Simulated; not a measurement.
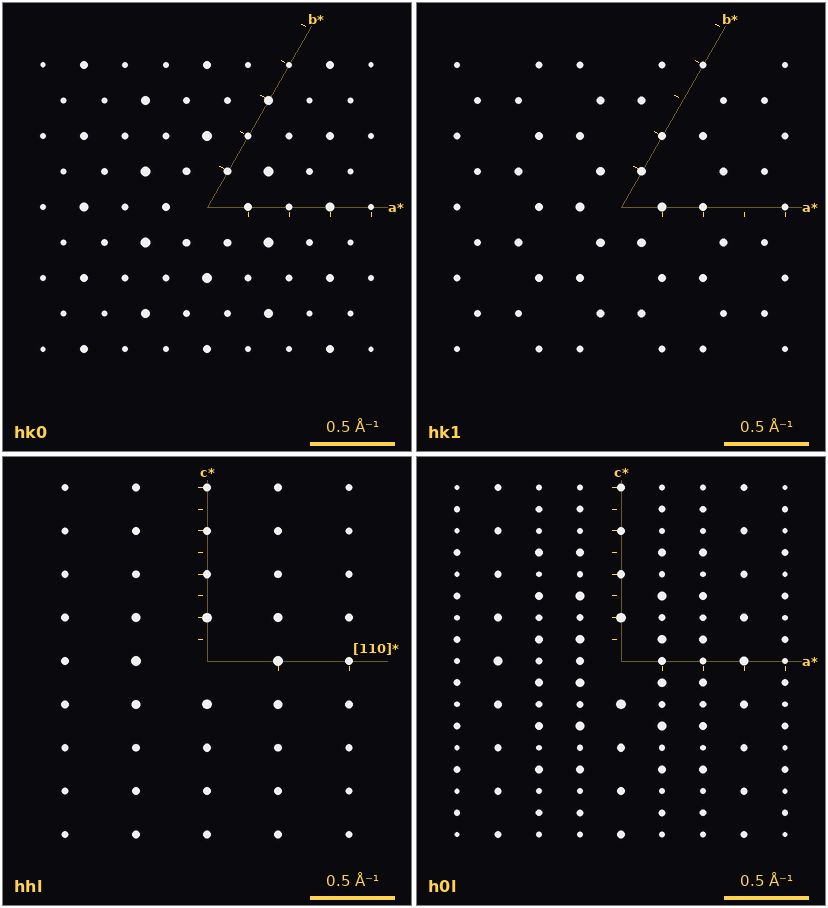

Four undistorted layers of reciprocal space, calculated for a single crystal (X-rays, kinematic |F|², B = 0.5 Å²). Tick marks count the reciprocal lattice steps of the conventional cell along each axis.

The compound is ThP. Structure: the input geometry of an electronic-structure calculation (not necessarily at equilibrium); the starting structure was generated, so it need not be a known form of this composition.

> What cell do the layers give?

a* = 0.246, b* = 0.246, c* = 0.130 Å⁻¹, γ* = 60°; the cell is hexagonal with a = 4.69 Å, c = 7.68 Å (hexagonal axes).

> List the systematic absences.

Reflections are present only under these conditions. hkl: no condition; hk0: no condition; h0l: no condition; hhl: l = 2n; 00l: l = 2n. The lattice is primitive (P). Further gaps, such as 0 3 1, 3 0 1, 3 0 3, come from atoms on special positions, not from the group's general conditions.

> Which space groups fit?

The intensities have Laue symmetry 6/mmm (the hk0 layer shows 6mm, hk1 shows 6mm). With these conditions the candidates are P6_3mc (No. 186), P-62c (No. 190), P6_3/mmc (No. 194). Diffraction geometry alone does not choose among them; the structure has P6_3mc.

Cost: the PBE single point behind this (4 atoms in its input) took 2.1 s of wall time on 2 threads (processor not recorded). The program was a development build.
